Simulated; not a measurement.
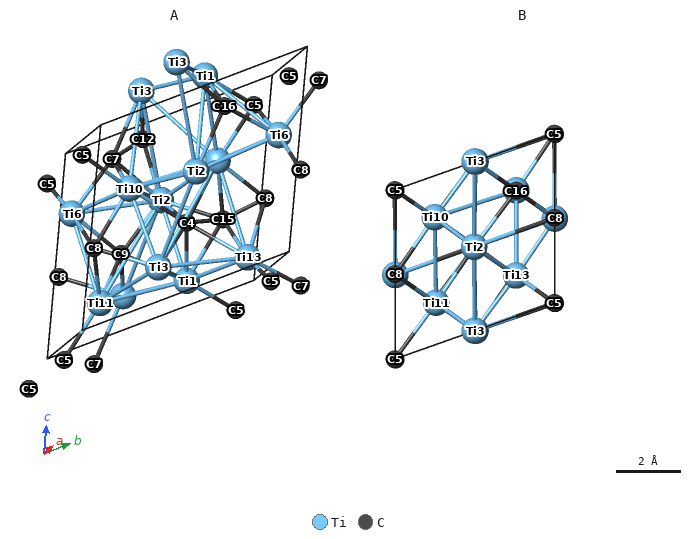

Two geometries of a crystal of TiC (a generated structure, set up in P1) (coarse preliminary run), drawn at one scale. One is the start of a relaxation, the other its converged end. Style: ball-and-stick. Shown: the cell of the calculation, reduced to other axes, along the a axis. Lengths and directions refer to the drawn axes.

Theory: DFT PBE, scalar-relativistic, plane waves, PAW. Settings: plane-wave cutoff 420 eV; k-point mesh 3 × 3 × 3; occupations gaussian; smearing width 0.1 eV; no spin polarisation; cell and atoms relaxed; force threshold 0.04 eV/Å; at most 50 steps.

Q: Which one is relaxed?

A: Structure A is the relaxed one. Case: C and Ti exchanged on 4 pairs of sites drawn at random in a supercell of the crystal. The atom that moves furthest relative to the cell is a Ti atom (1.53 Å along [1 −1 −1]). Largest moves by element: Ti 1.53 Å, C 1.47 Å. Cell: a 6.128 → 5.412 Å (−11.7 %), b 6.128 → 7.896 Å (+28.9 %), c 6.128 → 7.296 Å (+19.1 %), α 60.0° → 55.8°, β 60.0° → 52.3°, γ 60.0° → 47.1°. Volume +7.6 %. Near-neighbour distances that change, for instance: Ti–Ti 5.311 → 2.962 Å, Ti–Ti 2.157 → 4.392 Å, Ti–Ti 2.162 → 4.353 Å, C–Ti 4.321 → 2.266 Å. New near contacts form, among them: C–C (2.12 → 1.48 Å), C–C (2.17 → 1.54 Å), C–C (2.18 → 1.53 Å), C–C (3.12 → 1.49 Å). Near contacts open, among them: C–Ti (2.15 → 3.78 Å), C–Ti (2.18 → 3.27 Å), Ti–Ti (2.16 → 4.35 Å), Ti–Ti (2.16 → 4.39 Å). Among the angles between lasting bonds that change: Ti–C–Ti 89.5° → 139.1°, Ti–C–Ti 91.3° → 136.7°, Ti–C–Ti 179.3° → 135.2°. The space group stays P1 (No. 1). The energy falls by 2115 meV per atom in 27 accepted moves (31 points after the start). The largest force component goes from 4.6 to 0.015 eV/Å. The pressure goes from 20.87 to 0.02 GPa. The line search rejected the trial steps at points 18, 22 of the run, counted from 0. The SCF was repeated twice at an unchanged geometry on a basis and grid sized afresh for the cell, which shifted the energy by 52.0 meV per atom at most. Cost: 5.9 min on 4 threads of Intel(R) Xeon(R) Processor @ 2.50GHz (Skylake/Cascade Lake), on a shared host, peak memory 0.72 GiB.
